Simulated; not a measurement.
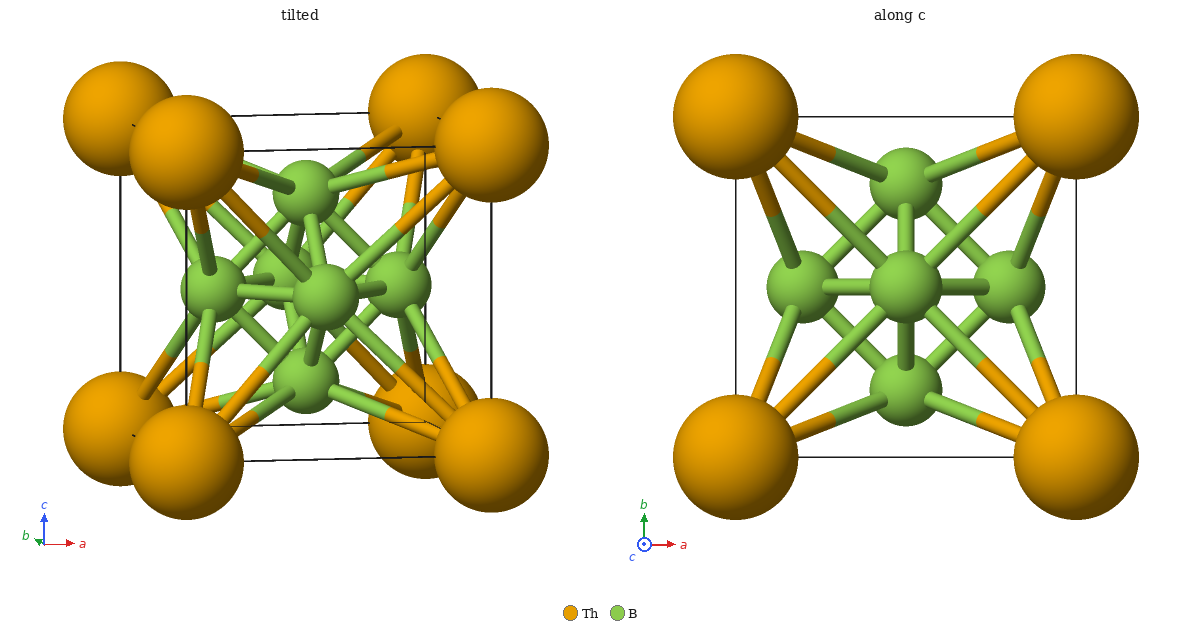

Crystal structure, ball-and-stick style, seen slightly off an axis and along the c axis. Thin lines show the conventional unit cell, with boundary atoms drawn in all their periodic places. Cell: a = 4.11 Å, b = 4.11 Å, c = 4.11 Å, α = 90.00°, β = 90.00°, γ = 90.00°.

The structure comes from a structure type known for this compound. Earlier steps of the study may have refined or changed the cell and positions. A calculation with the program used it as input.

State composition, symmetry and coordination.

Answer. The compound is ThB6. It is primitive cubic, space group Pm-3m (No. 221). Among the common structure types it is CaB₆ type. The cell comprises 1 formula unit: 1 Th, 6 B. Around each Th lie 24 B at about 3.0 Å. B bonds to five B and four Th (about 1.6 to 1.8 Å to B, 3.0 Å to Th). The bonds build a three-dimensional framework.

Results below were computed with DFT r2SCAN, scalar-relativistic, plane waves, PAW; the settings were a basis cut at 500 eV, k-grid 8×8×8, Gaussian smearing of 0.05 eV, no spin polarisation.

Classify it as metallic or gapped, with the value.

Answer. No gap: in this calculation bands cross the Fermi level.

How are the electrons shared out in a Bader analysis?

Answer. Th +2.06 e; B -0.34 e.

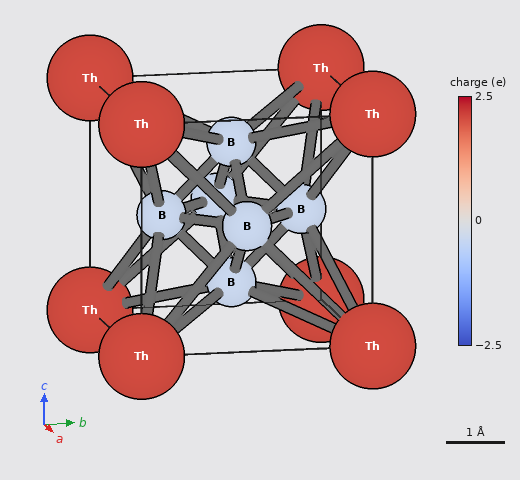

The atoms coloured by those charges. The run's cell of 7 atoms is drawn.

Has the structure come to rest?

Answer. Yes. All forces vanish to within 0.01 eV/Å. The pressure is 0.1 GPa, close to zero.

The r2SCAN single point behind this (7 atoms in its input) took 19 s of wall time on 8 threads (processor not recorded). The program was a development build.
